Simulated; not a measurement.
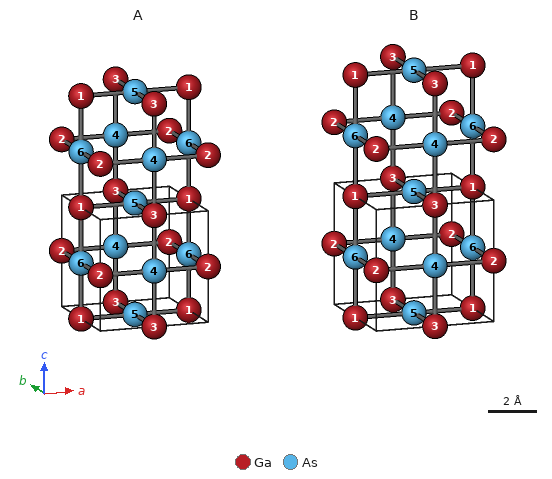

Two geometries of solid GaAs (a generated structure, set up in Pm-3m) (coarse preliminary run), drawn at one scale. One is the start of a relaxation, the other its converged end. A ball-and-stick model of the cell of the calculation, repeated 1 × 1 × 2 with one cell outlined, seen slightly off an axis.

These are results of DFT PBE, scalar-relativistic, plane waves, PAW, not measurements. (plane-wave cutoff 420 eV; k-point mesh 4 × 4 × 4; occupations gaussian; smearing width 0.1 eV; no spin polarisation; cell and atoms relaxed; force threshold 0.04 eV/Å; at most 70 steps)

Question: Which one is relaxed?

Answer: Structure B is the relaxed one. Over 4 accepted moves (6 points after the start) the energy falls by 276 meV per atom. All forces vanish by symmetry, so only the cell relaxes. Pressure: 21.30 GPa at the start and 0.06 GPa at the end. At 2 points the geometry stayed and the basis and grid were re-selected for the new cell (energy shift of 3.3 meV per atom at most each time). No atom moves by more than 0.005 Å relative to the cell. The drawn cell changes as follows: a = b = c 4.768 → 5.194 Å (+8.9 %); the volume changes by +29.3 %. Among the contacts that change: Ga1–As5 2.384 → 2.597 Å. The space group stays Pm-3m (No. 221).

Timing: the PBE cell relaxation behind this (6 atoms in its input) took 17 s of wall time on one thread of Intel Xeon Platinum 8559C (Emerald Rapids), with a peak memory of 0.49 GiB. Launch command: `dft run input.yaml --threads 1 --pin off --max-ram 2048MiB --backend cpu --events-out ev --progress --plain --runs-dir out`. The host was shared, and the program was a development build.
